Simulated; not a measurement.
```
CELL_PARAMETERS angstrom
6.49280 2.16427 5.05058
2.16427 -6.49280 -5.05058
-2.16427 6.49280 -5.05058
ATOMIC_POSITIONS crystal
Yb 0.60456 0.40022 0.20276
Yb 0.40257 0.60270 0.79846
Yb 0.79577 0.19834 0.59595
Yb 0.99775 0.99595 0.00040
Yb 0.20016 0.79840 0.39839
Au 0.29728 0.45075 0.33854
Au 0.10325 0.64135 0.95379
Au 0.48868 0.24959 0.74635
Au 0.70018 0.04617 0.14622
Au 0.91157 0.85770 0.56095
Au 0.48816 0.73908 0.24199
Au 0.30318 0.96113 0.84957
Au 0.70026 0.54654 0.64654
Au 0.91237 0.35392 0.05111
Au 0.09697 0.14640 0.45800
Si 0.00884 0.61459 0.61932
Si 0.39153 0.21072 0.40606
Si 0.60457 0.01923 0.81065
Si 0.79568 0.80600 0.21473
Si 0.60035 0.78352 0.57985
Si 0.39627 0.97971 0.17941
Si 0.79996 0.57941 0.98323
Si 0.00406 0.38326 0.38355
Si 0.20012 0.21562 0.81564
```

Computed without spin polarisation; no Hubbard U on the f states and no spin–orbit coupling.

These are results of DFT PBE, scalar-relativistic, plane waves, PAW, not measurements.

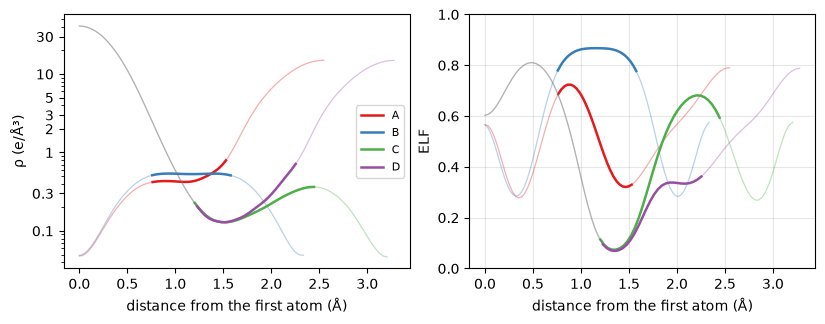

Yb₅Si₉Au₁₀ (cell with a defect). Valence charge density (pseudo) and electron localisation function along straight lines between neighbouring atoms. Thin, pale parts lie inside the atomic spheres.

In a PAW calculation such maps are meaningful between the atoms, not at the nuclei.

Which curve belongs to which contact (Si–Au, Si–Si, Yb–Au and Yb–Si)? The first atom named is at distance zero.

Answer. Curve A: Si–Au (2.55 Å): ρ at the midpoint is about 0.46 e/Å³; the ELF peaks at about 0.70 in the valence shell of Si, 0.9 Å from its nucleus, and drops to about 0.30 between the two atoms. Curve B: Si–Si (2.34 Å): ρ at the midpoint is about 0.53 e/Å³; the ELF peaks at about 0.85 between the atoms. Curve C: Yb–Si (3.21 Å): ρ is about 0.13 e/Å³ halfway; the ELF peaks at about 0.70 in the valence shell of Si, 1.0 Å from its nucleus, and drops to about 0.05 between the two atoms. Curve D: Yb–Au (3.28 Å): ρ is about 0.14 e/Å³ halfway; the ELF is about 0.20 at the midpoint: no shared electron pair shows on this line.

Run time: the PBE relaxation behind this (24 atoms in its input) took 3.4 min of wall time on 8 threads of Arm Neoverse V1, with a peak memory of 4.2 GiB. Launch command: `dft run input.yaml --threads 8 --pin off --max-ram 14336MiB --backend cpu --events-out ev --progress --plain --runs-dir out`. The host was shared, and the program was a development build.
